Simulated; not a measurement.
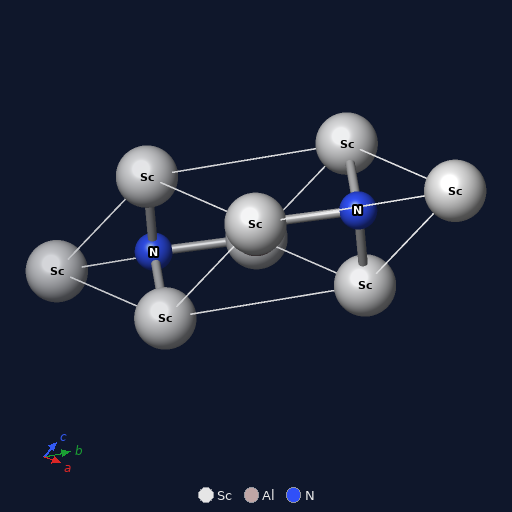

System: ScAlN₂, space group R-3m (No. 166) (cell built by us, not taken from a database). The picture shows the cell.

Input of the run:
```
crystal:
  lattice:
    - [1.518465526, 0.8766864802, 4.9153867261]
    - [-1.518465526, 0.8766864802, 4.9153867261]
    - [0.0, -1.7533729604, 4.9153867261]
  atoms:
    - { symbol: Sc, position: [1.0, 0.0, 0.0] }
    - { symbol: Al, position: [0.5, 0.5, 0.5] }
    - { symbol: "N", position: [0.2433103334, 0.2433103334, 0.2433103334] }
    - { symbol: "N", position: [0.7566896666, 0.7566896666, 0.7566896666] }
kpoints:
  mp_grid: { grid: [8, 8, 8] }
hamiltonian:
  xc: r2scan
scf:
  occupations: { method: fixed }
dielectric: {}
```

Run as:
```bash
dft run input.yaml --threads 2 --pin off --max-ram 2211MiB --backend cpu --events-out ev --progress --plain --runs-dir out
```

Computed with an electronic-structure code: Born effective charges by linear response at the zone centre, in units of the proton charge, Cartesian axes of the given cell; DFT, r2SCAN, plane waves, PAW. Level: r2SCAN, no spin polarisation.

periodic directions 3; potentials PAW; wave cutoff 500 eV; k mesh 8×8×8.

What does the calculation give for the mean Born effective charge of each atom? The cases: Sc; Al; N 1; N 2.

The largest in size is that of Sc, 3.91 e, and the charges add up to 0.00 e. Sc and Al are equally anisotropic; for Al: its diagonal components run from 2.97 to 3.67 e.

```json
{"atom": "Sc", "mean Born effective charge (e)": "3.91", "Born charge xx (e)": "4.135", "Born charge zz (e)": "3.446"}
{"atom": "Al", "mean Born effective charge (e)": "3.20", "Born charge xx (e)": "2.971", "Born charge zz (e)": "3.666"}
{"atom": "N 1", "mean Born effective charge (e)": "-3.55", "Born charge xx (e)": "-3.553", "Born charge zz (e)": "-3.556"}
{"atom": "N 2", "mean Born effective charge (e)": "-3.55", "Born charge xx (e)": "-3.553", "Born charge zz (e)": "-3.556"}
```

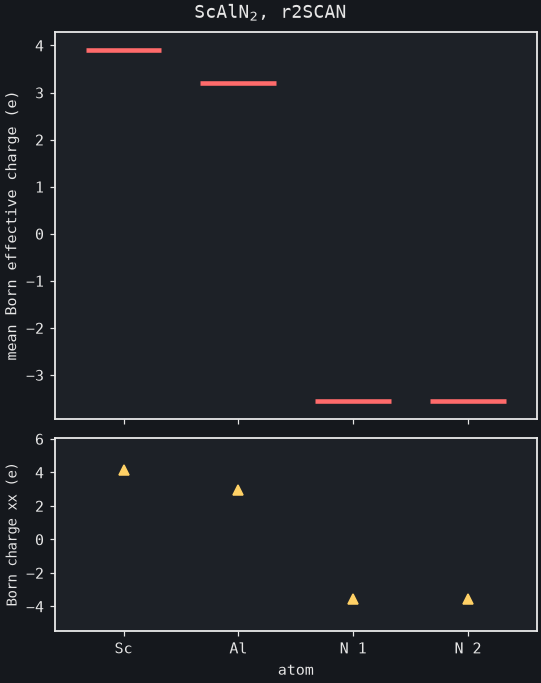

Run time: the run behind this (4 atoms in its input) took 2.4 min of wall time on 2 threads of Arm Neoverse V2, with a peak memory of 1.5 GiB. The host was shared with other jobs. The program was a development build.
